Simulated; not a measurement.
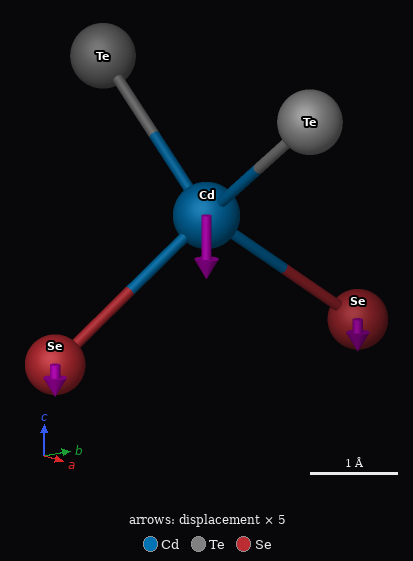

A relaxation of crystalline Cd₃TeSe₂ (a generated structure, set up in I-4m2) (coarse preliminary run). The starting structure is drawn; purple arrows show the displacements (the part carried along by the change of the cell is left out), magnified 5 times.

The picture is a ball-and-stick view of the atoms within 4.2 Å of the atom that moves most (axes of the conventional cell (2 times the calculation's cell)), seen from a free direction. Lengths and directions refer to the drawn axes.

These are results of DFT PBE, scalar-relativistic, plane waves, PAW, not measurements. Set-up: plane-wave cutoff 420 eV; k-point mesh 6 × 6 × 6; occupations gaussian; smearing width 0.1 eV; no spin polarisation; cell and atoms relaxed; force threshold 0.04 eV/Å; at most 70 steps.

Which element moves most?

Answer. Cadmium: up to 0.15 Å, against 0.08 Å for selenium.

Describe the change and its energy.

Answer. The largest moves relative to the cell, 0.15 Å, are those of Cd atoms. Largest moves by element: Cd 0.15 Å, Se 0.08 Å. Te stays in place. The drawn cell changes as follows: a = b 4.252 → 4.482 Å (+5.4 %), c 18.040 → 18.956 Å (+5.1 %); the volume changes by +16.7 %. Among the contacts that change: Cd–Te 2.604 → 2.832 Å, Cd–Se 2.604 → 2.699 Å. Bond angles that change, for instance: Te–Cd–Te 109.5° → 104.6°, Se–Cd–Se 109.5° → 112.2°. The space group stays I-4m2 (No. 119). Over 2 accepted moves (3 points after the start) the energy falls by 0.902 eV per cell of the calculation. Largest force component: 1.2 eV/Å at the start, 0.02 eV/Å at the end. The pressure goes from 9.92 to 0.11 GPa. At 1 point the geometry stayed and the basis and grid were re-selected for the new cell (energy shift of 4.3 meV per cell of the calculation at most each time).

The PBE cell relaxation behind this (6 atoms in its input) took 63 s of wall time on one thread of Intel Xeon 6975P-C (Granite Rapids), with a peak memory of 0.64 GiB. The command was `dft run input.yaml --threads 1 --pin off --max-ram 2560MiB --backend cpu --events-out ev --progress --plain --runs-dir out`. The host was shared, so the time is rough. The program was a development build.
